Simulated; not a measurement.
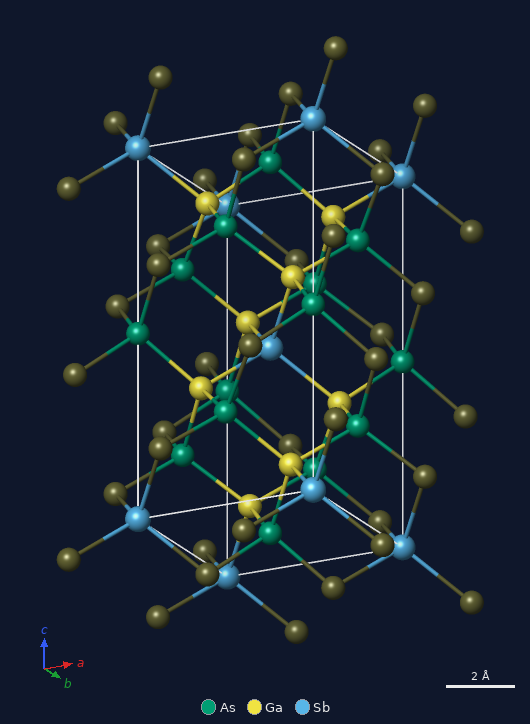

We look at a ball-and-stick model of the crystal from a general direction. The box is the conventional unit cell; atoms on or close to its faces, edges and corners are drawn wherever they repeat. Bonded neighbours in the next cells are drawn too, in fainter colours.

Ga₄SbAs₃, space group I-42m (No. 121), a = 5.79 Å, b = 5.79 Å, c = 11.56 Å, α = 90.00°, β = 90.00°, γ = 90.00°.

All computed values are from difference of finished runs, DFT, PBE with spin-orbit coupling, plane waves, PAW. Settings: a cutoff energy of 420 eV.

> Is it conducting or gapped at this level?

A semiconductor at this level, with a gap of 0.06 eV.

The structure comes from a structure type filled with these elements by a generator (whether the compound takes this form wasn't checked). Earlier steps of the study, as a rule a relaxation of our own, may have changed the cell and positions, so they can lie some per cent off the listed ones. It was run through an electronic-structure code as a DFT input.
